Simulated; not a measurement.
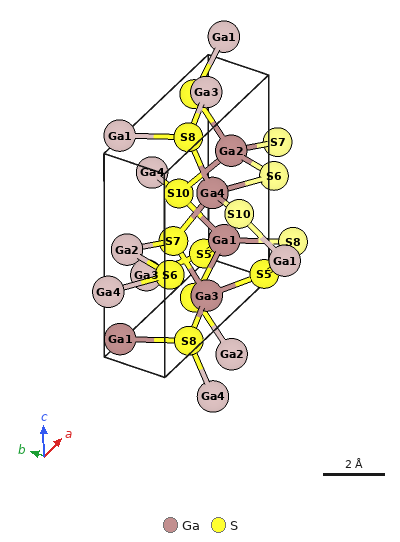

The structure (ball-and-stick view of the cell of the calculation, set on other vectors, seen slightly off an axis; neighbours outside the cell are drawn fainter; atoms are numbered from 1 in the order of the input). Near neighbours in the crystal (not all of them lie inside the picture): Ga has 4 S at 2.04 to 2.63 Å; S has 2 Ga at 2.04 to 2.57 Å; S has 3 Ga at 2.08 to 2.63 Å.

**Two runs on Ga₂S₃**

System: Ga₂S₃ (P1, 10 atoms in the cell).
Method of run A: DFT with r2SCAN, PAW plane waves, no spin polarisation.

The structure is a generated one, with these elements put on the sites of a known structure type; it need not be a known phase. Text and figures count atoms from 1; the logs count them from 0 in places.

Input, run A:
```yaml
crystal:
  lattice:
    - [-0.03342647, 6.26130213, -0.04613849]
    - [5.46577298, -3.15967916, 0.06497089]
    - [3.52025316, 0.02434815, -5.79783162]
  atoms:
    - { symbol: Ga, position: [0.419074, 0.058127, 0.84739] }
    - { symbol: Ga, position: [0.680892, 0.11094, 0.360928] }
    - { symbol: Ga, position: [0.1247, 0.424039, 0.907513] }
    - { symbol: Ga, position: [0.237305, 0.428905, 0.38983] }
    - { symbol: S, position: [0.092876, 0.062513, 0.943764] }
    - { symbol: S, position: [0.846469, 0.91242, 0.544583] }
    - { symbol: S, position: [0.248344, 0.67083, 0.531901] }
    - { symbol: S, position: [0.445904, 0.650875, 0.009751] }
    - { symbol: S, position: [0.769108, 0.366892, 0.975178] }
    - { symbol: S, position: [0.545553, 0.379743, 0.481116] }
kpoints:
  mp_grid: { grid: [4, 4, 3], shift: [0.0, 0.0, 0.0] }
magnetization:
  spin_polarized: false
scf:
  occupations: { method: fermi_dirac }
hamiltonian:
  pseudopotentials: { kind: paw }
  xc: r2scan
basis:
  ecutwfc: 500
output:
  forces: true
  stress: true
  eigenvalues: true
```

Command:
```bash
dft run input.yaml --threads 1 --pin off --max-ram 2560MiB --backend cpu --events-out ev --progress --plain --runs-dir out
```

Hardware: 1 thread of Arm Neoverse V2, 24 GiB of memory available, shared host.

Output, shortened to warnings, some set-up lines, iterations and results (run A):
```
Basis set: ecut = 500 eV, 5067 PW (Γ), exchange–correlation on 192×192×200 points (64 copies of the dense FFT grid, shifted against one another)
Symmetry: 1 space group operations
k-points: 26 of 48 (time reversal used)
Initial density: superposition of atomic densities (neutral atoms: chi_scale 0, normalization atom), corrected by the library's trained network
[...]
SCF iter   1: F=—  HF=-20599.993555 eV  |F-HF|=—  |Δ(HF+E_count)|=         —  Δρ=8.49e-3  dr2=6.70e-2  dr2_τ=8.62e-2  ethr=1.77e-3  ⟨swp⟩=7.0  Hψ=5694  notcnv=0
SCF iter   2: F=—  HF=-20600.079917 eV  |F-HF|=—  |Δ(HF+E_count)|=   8.64e-2  Δρ=3.47e-3  dr2=1.62e-2  dr2_τ=4.40e-4  ethr=7.62e-5  ⟨swp⟩=2.0  Hψ=3004  notcnv=0  defer=38
SCF iter   3: F=—  HF=-20600.078408 eV  |F-HF|=—  |Δ(HF+E_count)|=   1.51e-3  Δρ=2.25e-3  dr2=5.65e-3  dr2_τ=5.04e-5  ethr=1.84e-5  ⟨swp⟩=2.1  Hψ=1842  notcnv=0  defer=12
SCF iter   4: F=—  HF=-20600.078589 eV  |F-HF|=—  |Δ(HF+E_count)|=   1.81e-4  Δρ=2.71e-4  dr2=8.84e-5  dr2_τ=1.17e-5  ethr=6.42e-6  ⟨swp⟩=2.9  Hψ=2622  notcnv=0  defer=12
SCF iter   5: F=—  HF=-20600.078616 eV  |F-HF|=—  |Δ(HF+E_count)|=   2.68e-5  Δρ=8.97e-5  dr2=1.72e-5  dr2_τ=7.28e-7  ethr=1.00e-7  ⟨swp⟩=2.0  Hψ=2510  notcnv=0  defer=12
SCF iter   6: F=—  HF=-20600.078626 eV  |F-HF|=—  |Δ(HF+E_count)|=   1.09e-5  Δρ=4.21e-5  dr2=3.43e-6  dr2_τ=5.47e-8  ethr=1.95e-8  ⟨swp⟩=2.0  Hψ=2510  notcnv=0  defer=12
SCF iter   7: F=—  HF=-20600.078625 eV  |F-HF|=—  |Δ(HF+E_count)|=   1.51e-6  Δρ=1.11e-5  dr2=3.23e-7  dr2_τ=8.38e-9  ethr=3.90e-9  ⟨swp⟩=2.0  Hψ=2509  notcnv=0  defer=12
SCF iter   8: F=-20600.078625 eV  HF=-20600.078625 eV  |F-HF|=2.08e-8  |Δ(HF+E_count)|=   1.62e-7  Δρ=3.54e-6  dr2=3.13e-8  dr2_τ=1.03e-9  ethr=1.14e-10  ⟨swp⟩=7.6  Hψ=5562  …
SCF 1 converged in 8 iterations: F = -20600.078625 eV  dr2 = 3.13e-8
SCF converged after 8 iterations
Free energy (F): -20600.078625 eV
Harris-Foulkes:  -20600.078625 eV  (|F-HF|=2.08e-8)
Internal energy: -20600.078571 eV  (E = F + TS)
E sigma→0 (E₀):  -20600.078598 eV
Entropy (-TS):   -0.000054 eV (-0.005 meV/atom)
Fermi energy:    7.390780 eV
--- Per-component energies (eV) ---
  E_band       = -338.467179
  E_kinetic    = 1113.177697
  E_local      = -9962.348139  (includes V_loc(G=0)·N_el)
  E_nonlocal   = 1887.411397
  E_hartree    = 4567.536807
  E_xc         = -803.253224
  E_vxc        = -809.365761  (∫ρ·V_xc dr)
  E_paw        = -11679.439454  (= ΣΔE_a)
  E_vpaw       = -1741.405398  (= ΣTr[D̂ρ^β])
  E_aug_tail   = -0.000163  (compensation charges beyond the density's cutoff)
  E_vtau       = 38.989234  (kinetic-family band-sum trace: ∫τ·v_τ [+ j·A + Jᵃ·Aᵃ] dr)
  E_ewald      = -5719.892612
  E_core_change = -3.270880  (= ΣΔE_core)
  E_smearing   = -0.000054  (= −TS)
  E_closure    = 0.000000  (closes the sum)
  Σ components = -20600.078625   (vs F -20600.078625, Δ=0.00e0)
--- Forces (eV/Å), atoms counted from 1 ---
  atom   1  Ga     0.83290832     0.71375274    -0.65286591
  atom   2  Ga     0.08396383    -3.02305697     0.62867752
  atom   3  Ga    -0.36746501     1.23437725     0.51313022
  atom   4  Ga    -2.77382186    -0.53520035    -0.41522534
  atom   5  S     -2.82612091     0.38601368    -2.11899020
  atom   6  S      2.11086581     2.05571328     0.47545159
  atom   7  S      2.02995252    -1.71238667     2.26525777
  atom   8  S      2.45375246    -0.45607471     0.00505317
  atom   9  S     -0.29828641    -2.57226684    -1.02939707
  atom  10  S     -1.24575353     3.90915709     0.32890955
  max |Σ_I F_I| component: 2.85e-5 eV/Å
--- Stress (GPa, compression-positive) ---
        6.888832       0.834256      -2.193394
        0.834256      14.365351      -0.335587
       -2.193394      -0.335587      11.652946
  P = ⅓ Tr σ = 10.9690 GPa (109.690 kbar)
```

The input of run B differs as follows (lines with − go, lines with + come):
```diff
-  mp_grid: { grid: [4, 4, 3], shift: [0.0, 0.0, 0.0] }
+  mp_grid: { grid: [2, 2, 2], shift: [0.0, 0.0, 0.0] }
-  xc: r2scan
+  xc: lda
```

What does this change do to the results?

The total energies belong to different methods, so their difference says nothing on which is more stable or more accurate. The pressure goes from 10.97 to 7.28 GPa. The largest force goes from 4.116 to 3.732 eV/Å. The functional changes from r2SCAN to LDA. The number of SCF iterations is the same. The irreducible k-points go from 26 to 8. On the same kind of shared host run B took about 0.089 times as long.

Output, shortened to warnings, some set-up lines, iterations and results (run B):
```
Basis set: ecut = 500 eV, 5067 PW (Γ)
Symmetry: 1 space group operations
k-points: 8
Initial density: superposition of atomic densities (neutral atoms: chi_scale 0, normalization atom), corrected by the library's trained network
[...]
SCF iter   1: F=—  HF=-20048.342944 eV  |F-HF|=—  |Δ(HF+E_count)|=         —  Δρ=6.80e-3  dr2=9.93e-2  ethr=1.77e-3  ⟨swp⟩=7.0  Hψ=1758  notcnv=0
SCF iter   2: F=—  HF=-20048.318069 eV  |F-HF|=—  |Δ(HF+E_count)|=   2.49e-2  Δρ=3.10e-3  dr2=1.69e-2  ethr=1.13e-4  ⟨swp⟩=2.0  Hψ=856  notcnv=0
SCF iter   3: F=—  HF=-20048.313330 eV  |F-HF|=—  |Δ(HF+E_count)|=   4.74e-3  Δρ=8.03e-4  dr2=7.51e-4  ethr=1.92e-5  ⟨swp⟩=2.0  Hψ=560  notcnv=0
SCF iter   4: F=—  HF=-20048.313074 eV  |F-HF|=—  |Δ(HF+E_count)|=   2.56e-4  Δρ=2.90e-4  dr2=1.42e-4  ethr=8.54e-7  ⟨swp⟩=2.0  Hψ=740  notcnv=0
SCF iter   5: F=—  HF=-20048.313006 eV  |F-HF|=—  |Δ(HF+E_count)|=   6.74e-5  Δρ=7.86e-5  dr2=1.57e-5  ethr=1.62e-7  ⟨swp⟩=2.0  Hψ=729  notcnv=0
SCF iter   6: F=—  HF=-20048.312993 eV  |F-HF|=—  |Δ(HF+E_count)|=   1.34e-5  Δρ=2.75e-5  dr2=2.10e-6  ethr=1.78e-8  ⟨swp⟩=3.0  Hψ=815  notcnv=0
SCF iter   7: F=—  HF=-20048.312993 eV  |F-HF|=—  |Δ(HF+E_count)|=   3.06e-7  Δρ=8.16e-6  dr2=1.54e-7  ethr=2.38e-9  ⟨swp⟩=2.0  Hψ=762  notcnv=0
SCF iter   8: F=-20048.312993 eV  HF=-20048.312993 eV  |F-HF|=4.08e-8  |Δ(HF+E_count)|=   1.21e-8  Δρ=3.66e-6  dr2=2.51e-8  ethr=1.14e-10  ⟨swp⟩=7.8  Hψ=1677  notcnv=0
SCF 1 converged in 8 iterations: F = -20048.312993 eV  dr2 = 2.51e-8
SCF converged after 8 iterations
Free energy (F): -20048.312993 eV
Harris-Foulkes:  -20048.312993 eV  (|F-HF|=4.08e-8)
Internal energy: -20048.311783 eV  (E = F + TS)
E sigma→0 (E₀):  -20048.312388 eV
Entropy (-TS):   -0.001210 eV (-0.121 meV/atom)
Fermi energy:    7.073053 eV
--- Per-component energies (eV) ---
  E_band       = -316.821310
  E_kinetic    = 1118.661703
  E_local      = -9977.934988  (includes V_loc(G=0)·N_el)
  E_nonlocal   = 1893.070954
  E_hartree    = 4556.929473
  E_xc         = -856.198953
  E_vxc        = -765.274912  (∫ρ·V_xc dr)
  E_paw        = -11070.780320  (= ΣΔE_a)
  E_vpaw       = -1699.208593  (= ΣTr[D̂ρ^β])
  E_aug_tail   = -0.000145  (compensation charges beyond the density's cutoff)
  E_ewald      = -5719.892612
  E_core_change = 7.833105  (= ΣΔE_core)
  E_smearing   = -0.001210  (= −TS)
  E_closure    = -0.000000  (closes the sum)
  Σ components = -20048.312993   (vs F -20048.312993, Δ=0.00e0)
--- Forces (eV/Å), atoms counted from 1 ---
  atom   1  Ga     0.79790909     0.68387255    -0.59988403
  atom   2  Ga     0.07260097    -2.86428405     0.60352672
  atom   3  Ga    -0.32171559     1.17586971     0.49448342
  atom   4  Ga    -2.61503099    -0.50734079    -0.39378688
  atom   5  S     -2.61138967     0.33850793    -1.76617284
  atom   6  S      1.90183433     1.86658121     0.29569675
  atom   7  S      1.87843328    -1.51762481     1.95948560
  atom   8  S      2.26672547    -0.36329401    -0.01626596
  atom   9  S     -0.32771450    -2.38334424    -0.87874956
  atom  10  S     -1.04164741     3.57107765     0.30169535
  max |Σ_I F_I| component: 2.86e-5 eV/Å
--- Stress (GPa, compression-positive) ---
        3.662148       0.798467      -1.933499
        0.798467      10.681559      -0.404622
       -1.933499      -0.404621       7.507310
  P = ⅓ Tr σ = 7.2837 GPa (72.837 kbar)
```

The two runs side by side:

| quantity | run A | run B |
| --- | --- | --- |
| outcome | converged | converged |
| free energy per atom (eV) | −2060.0079 | −2004.8313 |
| pressure (GPa) | 10.97 | 7.28 |
| largest force (eV/Å) | 4.116 | 3.732 |
| SCF iterations | 8 | 8 |
| irreducible k-points | 26 | 8 |
| plane waves at Γ | 5067 | 5067 |
| wall time (shared host) | 58 s | 5.1 s |

For run B: These settings are looser than, or depart from, a standard set-up, so the numbers are not reference values for this system.
